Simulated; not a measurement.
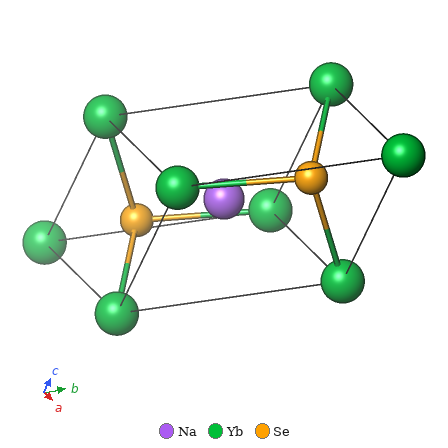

System: NaYbSe₂, space group R-3m (No. 166) (cell built by us, not taken from a database). The picture shows the cell.

Starting cell:
```
CELL_PARAMETERS angstrom
2.04235 1.17915 6.82977
-2.04235 1.17915 6.82977
0.00000 -2.35830 6.82977
ATOMIC_POSITIONS crystal
Na 0.50000 0.50000 0.50000
Yb 0.00000 0.00000 0.00000
Se 0.25699 0.25699 0.25699
Se 0.74301 0.74301 0.74301
```

Calculation: plane-wave density functional theory, PAW datasets, Gaussian smearing 0.05 eV: magnetic starts at the geometry given; energies counted from the first row's state on a like mesh; signs (u up, d down) over the magnetic atoms in order. Level: PBE+U, collinear spin. Hubbard U_eff: Yb 7 eV.

- PAW set: soft_2
- wave cutoff: 420 eV
- k mesh of first row: 8×8×8

Key: 1 = ferromagnetic (signs u); 2 = no spin polarisation; 3 = small parallel starting moments (signs u).

Predict the energy relative to the first start of each magnetic start.

Among these starts the lowest are no. 1 and no. 3, which are equal within what the calculation resolves; no. 2 is 33.93 meV/atom higher.

```csv
magnetic start,energy relative to the first start (meV/atom),largest moment (μB),pressure (GPa)
no. 1,0.00,0.832,1.33
no. 2,33.93,0.000,3.27
no. 3,0.00,0.832,1.33
```

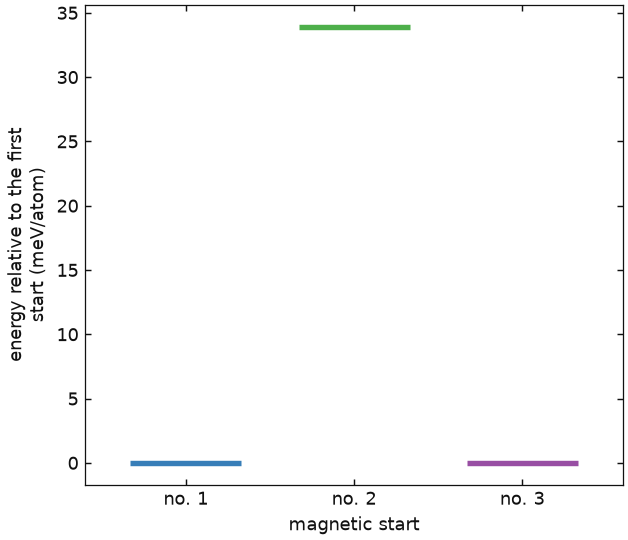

Wall time of the runs with 4 atoms in the input, where recorded: PBE+U single point (2 runs), 9.6 to 16 s each; PBE+U fixed-volume relaxation, 65 s. They ran on 4 threads of Arm Neoverse V1. Launch command: `dft run input.yaml --threads 4 --pin off --max-ram 9216MiB --backend cpu --events-out ev --progress --plain --runs-dir out`. Each time covers all that its run computed. The hosts were shared with other jobs. The program was a development build.
